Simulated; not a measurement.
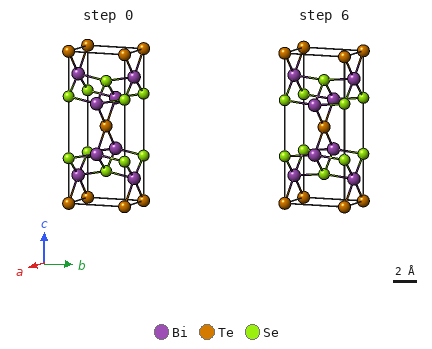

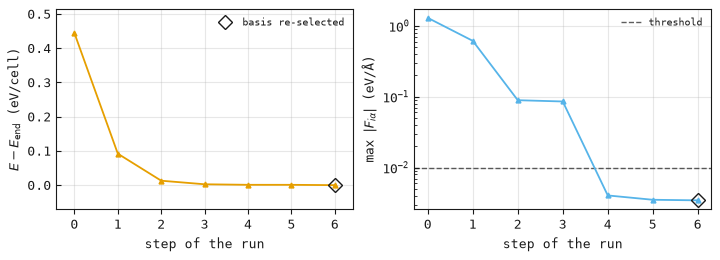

First and last geometry of a relaxation of crystalline Bi$_{2}$TeSe$_{2}$ (built on the Y2TeS2-71 type type), with the history of the run. The picture is a ball-and-stick view of the conventional cell (2 times the calculation's cell), seen slightly off an axis. Lengths and directions refer to the drawn axes.

The calculation used DFT, PBEsol, plane waves, PAW. (plane-wave cutoff 420 eV; k-point mesh 6 × 6 × 6; occupations fermi dirac; smearing width 0.03 eV; no spin polarisation; cell and atoms relaxed; force threshold 0.01 eV/Å; at most 120 steps)

Question: Did the run converge, and what did it change?

Answer: It converged. The energy falls by 0.444 eV per cell of the calculation in 5 accepted moves (6 points after the start). Largest force component: 1.3 eV/Å at the start, 0.0034 eV/Å at the end. The pressure goes from 5.64 to −0.01 GPa. At 1 point the geometry stayed and the basis and grid were re-selected for the new cell (energy shift of 0.9 meV per cell of the calculation at most each time). The largest moves relative to the cell, 0.23 Å, are those of Se atoms. By element the largest moves are Se 0.23 Å, Bi 0.01 Å. Te stays in place. Cell: a 4.271 → 4.242 Å (−0.7 %), b 5.450 → 5.817 Å (+6.7 %), c 13.728 → 13.552 Å (−1.3 %). Volume +4.6 %. Some distances before and after: Bi–Se 2.772 → 2.922 Å, Bi–Se 2.783 → 2.911 Å, Bi–Te 3.128 → 3.093 Å. Among the angles between lasting bonds that change: Se–Bi–Se 158.9° → 169.0°, Bi–Se–Bi 158.9° → 169.0°, Bi–Se–Bi 100.2° → 93.5°. The space group stays Immm (No. 71). The run took 120 s on 2 threads of Arm Neoverse N1, on a shared host, peak memory 0.62 GiB.

```
step  E − E(0), meV/atom  largest force component, eV/Å  pressure, GPa  volume, Å³/atom                      note
   0                0.00                         1.2999           5.64           31.960                          
   1              -70.47                         0.6157          -0.98           34.698                          
   2              -86.27                         0.0895          -0.47           34.210                          
   3              -88.35                         0.0858          -0.15           33.608                          
   4              -88.66                         0.0040          -0.04           33.449                          
   5              -88.67                         0.0035           0.00           33.443                          
   6              -88.85                         0.0034          -0.01           33.443  same geometry, new basis
```
